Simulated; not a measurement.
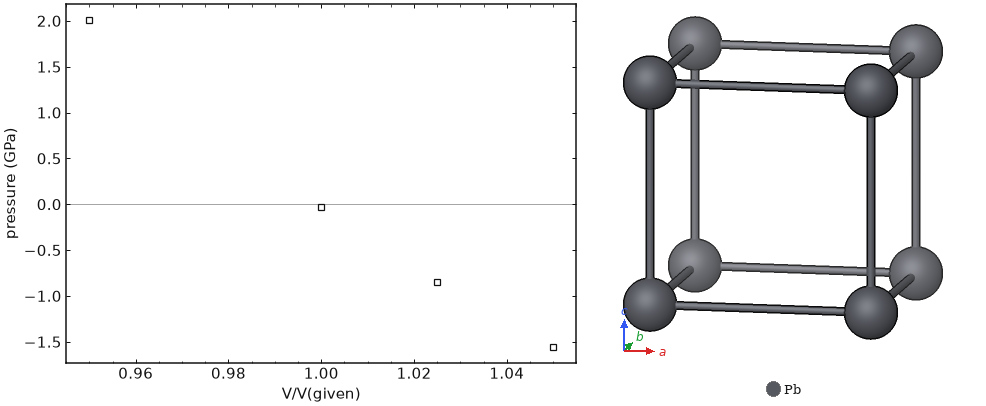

Plotted: pressure against V/V(given) for Pb, space group Pm-3m (No. 221). The conventional cell is drawn beside the plot.

Cell as given: a = 3.256 Å, b = 3.256 Å, c = 3.256 Å, α = 90.00°, β = 90.00°, γ = 90.00°; 1 atom.

Calculation: periodic Kohn-Sham DFT of a crystal at fixed atoms, scaled to the stated factor times the given cell; pressure positive in compression. Level: PBE, no spin-orbit coupling.

method frozen-core PAW; relativity scalar; k mesh 11×11×11; occupations Fermi–Dirac; smearing width 0.08 eV; wave cutoff 420 eV; PAW set soft_2.

V(given) is 34.52 Å³/atom.

The point at V/V(given) 0.975 is left out of the plot. What does the calculation give there?

```tsv
V/V(given)	pressure (GPa)
0.975	0.914
```

Keep in mind: no spin-orbit coupling on heavy atoms.

Cost: 5 timed runs behind this needed 1.8 to 4.5 s of wall time each (median 1.9 s), on one thread (processor not recorded). The program was a development build.
